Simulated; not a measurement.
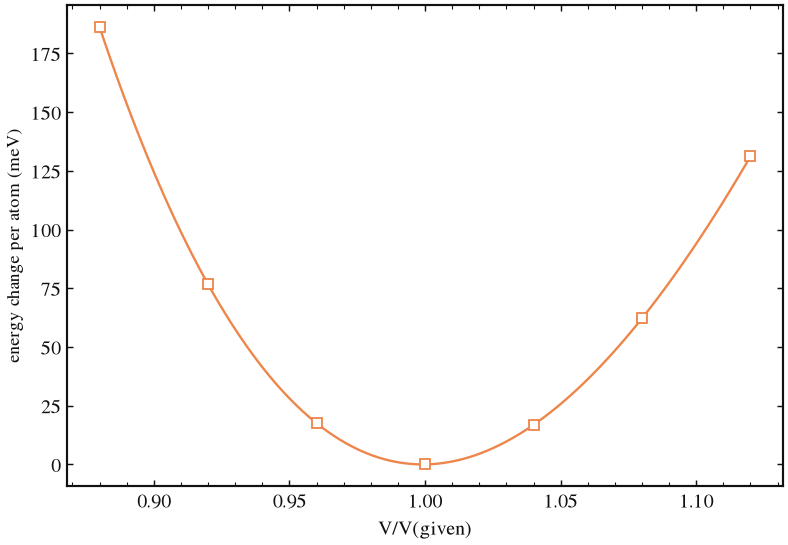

The figure shows the energy change per atom against V/V(given).

Method: plane-wave DFT, scalar-relativistic PAW made under PBE with cores redone for the functional, no dispersion; the given relaxed cell is scaled uniformly, energy at zero smearing counts from the unscaled cell, pressure at the given Fermi-Dirac smearing is positive in compression. Level: PBE, no spin polarisation.

**For which of these solids was it computed?**
A. Sb, P6_3/mmc (No. 194), 27.4 Å³/atom
B. Ta, P6/mmm (No. 191), 18.6 Å³/atom
C. Ga, P6_3/mmc (No. 194), 19.1 Å³/atom

B, Ta: energy change per atom from 0 meV to 186 meV, V0 18.63 Å³/atom, B0 185 GPa. The others give: Sb, energy change per atom from 0.00 meV to 94.29 meV, V0 27.48 Å³/atom, B0 58.5 GPa; Ga, energy change per atom from 0.00 meV to 52.67 meV, V0 19.09 Å³/atom, B0 47.3 GPa.

Run times: 21 timed runs behind this (PBE equation of state; inputs of 2 to 3 atoms) needed 3.2 to 17 s of wall time each (median 5.2 s), on one thread of Intel Xeon Platinum 8259CL (Skylake/Cascade Lake). The hosts were shared with other jobs. The program was a development build.
